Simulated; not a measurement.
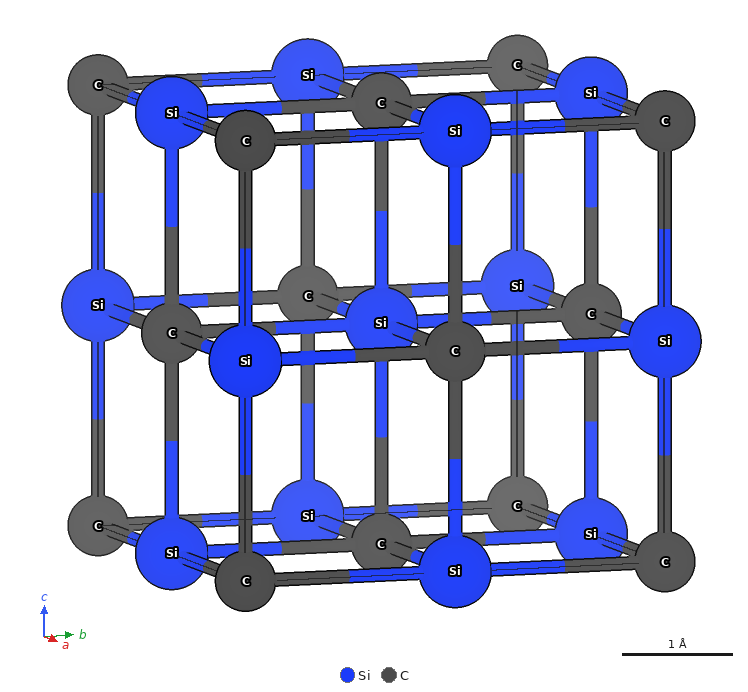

The image is a ball-and-stick drawing of a crystal, viewed slightly off an axis. Lines trace the edges of the conventional unit cell. Cell: a = 4.06 Å, b = 4.06 Å, c = 4.06 Å, α = 90.00°, β = 90.00°, γ = 90.00°.

It derives from a structure type filled with these elements by a generator (whether the compound takes this form wasn't checked). Earlier steps of the study may have refined or changed the cell and positions. The program was used for an electronic-structure calculation on it.

What can be read from this drawing?

Composition: SiC. The lattice is face-centred cubic and the space group Fm-3m (No. 225). This arrangement goes by the name rock salt (NaCl type). The cell has 8 atoms, namely 4 Si, 4 C. The neighbours of Si are six C in an octahedral arrangement at about 2.0 Å. C bonds to six Si in an octahedral arrangement at about 2.0 Å. The bonds build a three-dimensional framework.

The numbers come from an electronic-structure code, DFT PBE, scalar-relativistic, plane waves, PAW, using cutoff 420 eV, k-points about 0.11 Å⁻¹ apart, Gaussian smearing of 0.1 eV, no spin polarisation.

Is the electronic structure metallic or gapped?

No gap: in this calculation bands cross the Fermi level.

What net charge does each kind of atom have (Bader)?

Si +2.74 e; C -2.74 e.

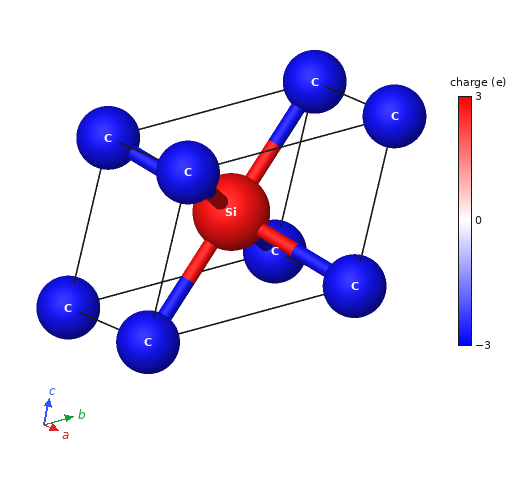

The atoms coloured by those charges. The run's cell of 2 atoms is drawn, so axes and origin can differ from the first picture.

Can this geometry be taken as optimised?

Yes. All forces vanish to within 0.01 eV/Å. The pressure is 0.0 GPa, close to zero.

Time and hardware: the PBE single point behind this (2 atoms in its input) took 20 s on one thread of Arm Neoverse V2, with a peak memory of 0.34 GiB. Launch command: `dft run input.yaml --threads 1 --pin off --max-ram 2560MiB --backend cpu --events-out ev --progress --plain --runs-dir out`. The host was shared with other jobs. The program was a development build.
